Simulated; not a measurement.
# A series of single points on Na

System: Na (P6₃/mmc, 2 atoms in the cell).
Method: DFT, RPBE, plane waves (420 eV) with PAW, scalar-relativistic, no spin polarisation.

The 5 runs differ only in the geometry, by an even scaling of the cell at fixed fractional positions.

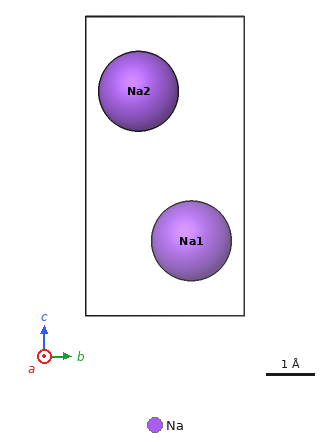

Figure 1. The structure of run 3 (spheres-only view of the cell of the calculation, along the a axis; atoms are numbered from 1 in the order of the input).

### Input of run 3
```yaml
crystal:
  lattice:
    - [3.8241009295, 0.0, 0.0]
    - [-1.9120504647, 3.3117685516, 0.0]
    - [0.0, 0.0, 6.2450856744]
  atoms:
    - { symbol: Na, position: [0.3333333333, 0.6666666667, 0.25] }
    - { symbol: Na, position: [0.6666666667, 0.3333333333, 0.75] }
hamiltonian:
  xc: rpbe
  pseudopotentials:
    kind: paw
    paw:
      Na: "pseudopotentials/Na.paw"
basis:
  ecutwfc: 420
  fft_grid_basis: typed
kpoints:
  mp_grid: { grid: [11, 11, 6], shift: [0, 0, 0] }
magnetization:
  spin_polarized: false
scf:
  occupations: { method: fermi_dirac, width: 0.1 }
  lower_state_search: "off"
output:
  stress: true
```

Run 4 differs from it as follows:
```diff
-    - [3.8241009295, 0.0, 0.0]
-    - [-1.9120504647, 3.3117685516, 0.0]
-    - [0.0, 0.0, 6.2450856744]
+    - [3.8744238179, 0.0, 0.0]
+    - [-1.9372119089, 3.3553494513, 0.0]
+    - [0.0, 0.0, 6.3272672787]
```

### Results, with one run withheld

```tsv
run	volume per atom (Å³)	free energy per atom, from the lowest run given (meV)	pressure (GPa)
1	34.800	15.75	1.15
2	36.382	6.69	0.70
3	39.546	0.00	0.02
4	41.127	?	?
5	42.709	4.51	−0.45
```

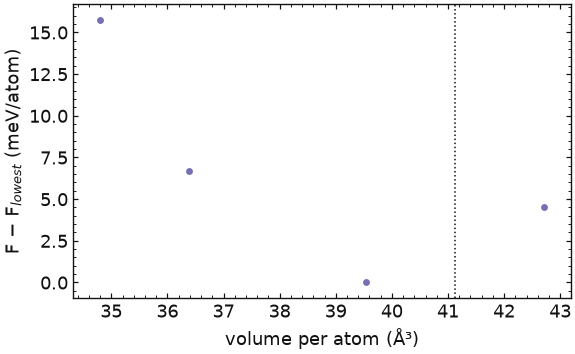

Figure 2. Free energy per atom of the runs given; the dotted line marks run 4.

Fit the runs given and predict run 4.

A quadratic polynomial in V^(−2/3) (the Birch–Murnaghan form), fitted to the 4 runs given, misses them by at most 0.03 meV per atom. With x = V^(−2/3) − 0.08822 Å⁻², it reads F = 1.2839 + 1142.2 x + 2.5828e+05 x² (meV per atom). At run 4 it gives 1.14 meV per atom, and the run itself gives 1.10. The slope of the fit gives a pressure −dF/dV of −0.23 GPa there, and the run prints −0.24 GPa. The fit has its minimum at 39.645 Å³ per atom, where V d²F/dV² gives 6.86 GPa. Cell shape and fractional positions are held, so this is the stiffness under even scaling; the relaxed bulk modulus wasn't computed.

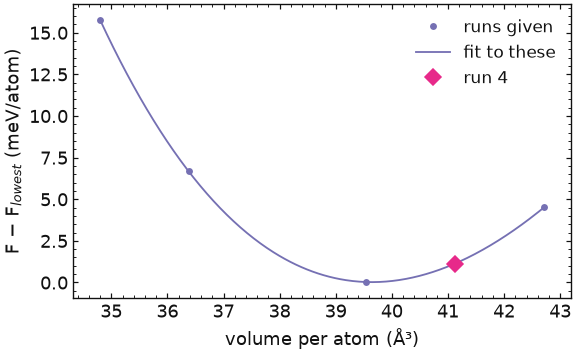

Figure 3. The fit and the withheld run.

### Output, shortened to warnings, some set-up lines, iterations and results (run 4)
```
Basis set: ecut = 420 eV, 1641 PW (Γ)
Symmetry: 24 space group operations
k-points: 64 of 726
Initial density: superposition of atomic densities (neutral atoms: chi_scale 0, normalization atom), corrected by the library's trained network
[...]
SCF iter   1: F=—  HF=-2978.223510 eV  |F-HF|=—  |Δ(HF+E_count)|=         —  Δρ=2.15e-3  dr2=1.83e-3  ethr=1.77e-3  ⟨swp⟩=4.1  Hψ=4149  notcnv=0
SCF iter   2: F=—  HF=-2978.222293 eV  |F-HF|=—  |Δ(HF+E_count)|=   1.22e-3  Δρ=5.30e-4  dr2=2.31e-4  ethr=1.01e-5  ⟨swp⟩=2.0  Hψ=1899  notcnv=0
SCF iter   3: F=—  HF=-2978.222426 eV  |F-HF|=—  |Δ(HF+E_count)|=   1.33e-4  Δρ=2.91e-4  dr2=9.01e-5  ethr=1.28e-6  ⟨swp⟩=1.2  Hψ=842  notcnv=0
SCF iter   4: F=—  HF=-2978.222479 eV  |F-HF|=—  |Δ(HF+E_count)|=   5.24e-5  Δρ=6.43e-5  dr2=6.29e-6  ethr=5.01e-7  ⟨swp⟩=1.8  Hψ=903  notcnv=0
SCF iter   5: F=—  HF=-2978.222478 eV  |F-HF|=—  |Δ(HF+E_count)|=   1.93e-7  Δρ=1.38e-5  dr2=1.41e-7  ethr=3.50e-8  ⟨swp⟩=2.8  Hψ=1328  notcnv=0
SCF iter   6: F=-2978.222479 eV  HF=-2978.222479 eV  |F-HF|=9.70e-9  |Δ(HF+E_count)|=   9.19e-8  Δρ=3.50e-6  dr2=1.52e-8  ethr=5.56e-10  ⟨swp⟩=3.7  Hψ=2337  notcnv=0
SCF 1 converged in 6 iterations: F = -2978.222479 eV  dr2 = 1.52e-8
SCF converged after 6 iterations
Free energy (F): -2978.222479 eV
Harris-Foulkes:  -2978.222479 eV  (|F-HF|=9.70e-9)
Internal energy: -2978.185462 eV  (E = F + TS)
E sigma→0 (E₀):  -2978.203970 eV
Entropy (-TS):   -0.037017 eV (-18.508 meV/atom)
Fermi energy:    1.434044 eV
--- Per-component energies (eV) ---
  E_band       = -489.321285
  E_kinetic    = 240.065356
  E_local      = -2945.639646  (includes V_loc(G=0)·N_el)
  E_nonlocal   = 229.383398
  E_hartree    = 1082.017408
  E_xc         = -77.240673
  E_vxc        = -98.538245  (∫ρ·V_xc dr)
  E_paw        = -530.798209  (= ΣΔE_a)
  E_vpaw       = -78.624980  (= ΣTr[D̂ρ^β])
  E_aug_tail   = -0.000078  (compensation charges beyond the density's cutoff)
  E_ewald      = -975.922981
  E_core_change = -0.050037  (= ΣΔE_core)
  E_smearing   = -0.037017  (= −TS)
  E_closure    = -0.000000  (closes the sum)
  Σ components = -2978.222479   (vs F -2978.222479, Δ=0.00e0)
--- Stress (GPa, compression-positive) ---
       -0.274775       0.000000       0.000000
        0.000000      -0.274775       0.000000
        0.000000       0.000000      -0.158462
  P = ⅓ Tr σ = -0.2360 GPa (-2.360 kbar)
```

Run times: 5 timed runs behind this (RPBE equation of state; inputs of 2 atoms) took 1.2 to 1.3 s of wall time each (median 1.2 s), on 2 threads of Arm Neoverse V2. The hosts were shared with other jobs. The program was a development build.
